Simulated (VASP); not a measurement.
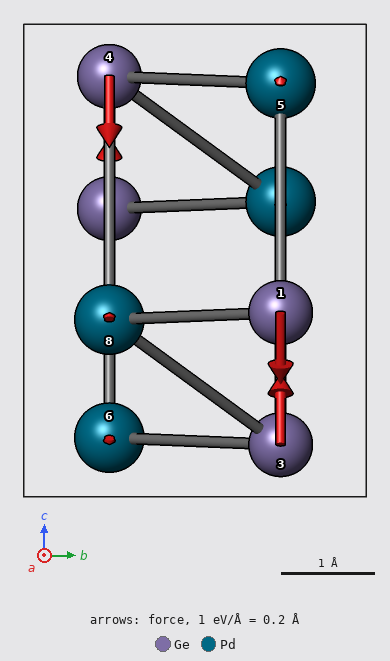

Starting geometry of solid GePd (a generated structure, set up in Pnma) with the computed forces as red arrows. Style: ball-and-stick. Shown: the cell of the calculation, along the a axis.

The run lets cell and atoms move.

These are results of Kohn-Sham DFT of a periodic cell, PBE, VASP PAW PBE potentials, recommended (VASP), not measurements.

Input file:
```
PREC = Normal
ENCUT = 520
EDIFF = 1E-4
ISMEAR = 0
SIGMA = 0.15
LREAL = F
LASPH = T
NELM = 60
ALGO = Fast
ISIF = 3
LWAVE = F
LCHARG = F
GGA = PE
IBRION = 2
NSW = 24
EDIFFG = -0.08
```

Launched with:
```bash
cat potpaw_PBE.64/Ge_d/POTCAR potpaw_PBE.64/Pd/POTCAR > POTCAR
mpirun -np 1 vasp_std > vasp.out
```

**Is this structure relaxed? If not, where do the atoms go?**

It isn't relaxed: the largest force vector, on Ge atoms, is 4.20 eV/Å. The final displacements follow the starting forces only in part (cosine between the two patterns 0.70). The largest moves relative to the cell, 0.40 Å, are those of Ge atoms. By element the largest moves are Ge 0.40 Å, Pd 0.33 Å. The drawn cell changes as follows: a 6.910 → 5.794 Å (−16.1 %), b 3.700 → 4.415 Å (+19.3 %), c 5.100 → 5.167 Å (+1.3 %); the volume changes by +1.4 %. Some distances before and after: Ge–Ge 2.220 → 2.988 Å, Ge–Pd 2.736 → 2.867 Å, Ge–Pd 2.809 → 2.713 Å, Ge–Pd 2.698 → 2.655 Å. The space group stays Pnma (No. 62). Over 21 geometry steps the energy falls by 3.026 eV per cell of the calculation. The largest force component goes from 3.9 to 0.05 eV/Å. Pressure: 11.68 GPa at the start and −0.16 GPa at the end.

Time and hardware: the PBE cell relaxation behind this (8 atoms in its input) took 8 min of wall time on one MPI rank of Intel Xeon 6975P-C (Granite Rapids). The host was shared with other jobs.
